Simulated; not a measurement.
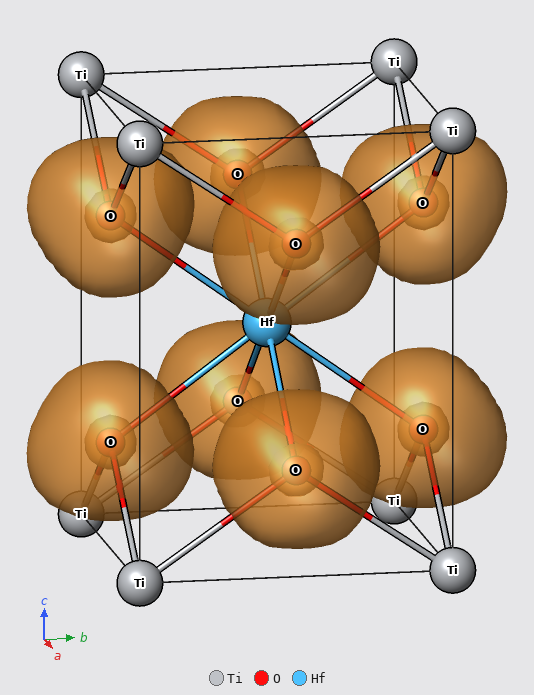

*HfTiO$_{4}$. Isosurface of the electron localisation function at 0.6 (orange), seen slightly off an axis. Core shells and regions of very low density are left out. Sticks mark near contacts.*

Space group P4/mmm; a structure from a database of computed crystals, not necessarily the ambient phase; started from the cubic fluorite host prototype, which need not be the ambient phase; computed pressure about 6 GPa in this cell; computed without spin polarisation.

Theory: DFT, PBE, plane waves, PAW.

```cif
data_structure
_symmetry_space_group_name_H-M 'P 1'
_symmetry_Int_Tables_number 1
_cell_length_a 3.4893
_cell_length_b 3.4893
_cell_length_c 4.9379
_cell_angle_alpha 90.000
_cell_angle_beta 90.000
_cell_angle_gamma 90.000
_cell_volume 60.12
loop_
_atom_site_label
_atom_site_type_symbol
_atom_site_fract_x
_atom_site_fract_y
_atom_site_fract_z
_atom_site_occupancy
Ti1 Ti 0.00000 0.00000 0.00000 1
O1 O 0.00000 0.50000 0.75816 1
O2 O 0.00000 0.50000 0.24184 1
Hf1 Hf 0.50000 0.50000 0.50000 1
O3 O 0.50000 0.00000 0.24184 1
O4 O 0.50000 0.00000 0.75816 1
```

Identify the bonds, lone pairs and shells in this picture.

Answer. The surface consists of four regions wrapped around O (the valence shell of each), counted in one cell of 6 atoms. Any copies at cell faces, edges or corners count once.

Values along the shortest contacts:
Ti–O (2.11 Å): the ELF peaks at about 0.85 in the valence shell of O, 0.7 Å from its nucleus, and is about 0.20 at the midpoint (no localised pair shows between them). Hf–O (2.16 Å): the ELF peaks at about 0.85 in the valence shell of O, 0.6 Å from its nucleus, and drops to about 0.15 between the two atoms; no shared electron pair shows on this line.

Metal or insulator at this level of theory?

Answer. It is gapped, with a Kohn–Sham gap of 1.4 eV on the k-point mesh (the band edges may lie off the mesh, which would make the gap smaller).

Cost: the PBE band structure behind this (6 atoms in its input) took 5.2 s of wall time on 2 threads of AMD EPYC 7R13 (Zen 3), with a peak memory of 0.58 GiB. Command: `dft run input.yaml --threads 2 --pin off --max-ram 29491MiB --backend cpu --events-out ev --progress --plain --runs-dir out`. The machine was shared, so the time is rough. The program was a development build.
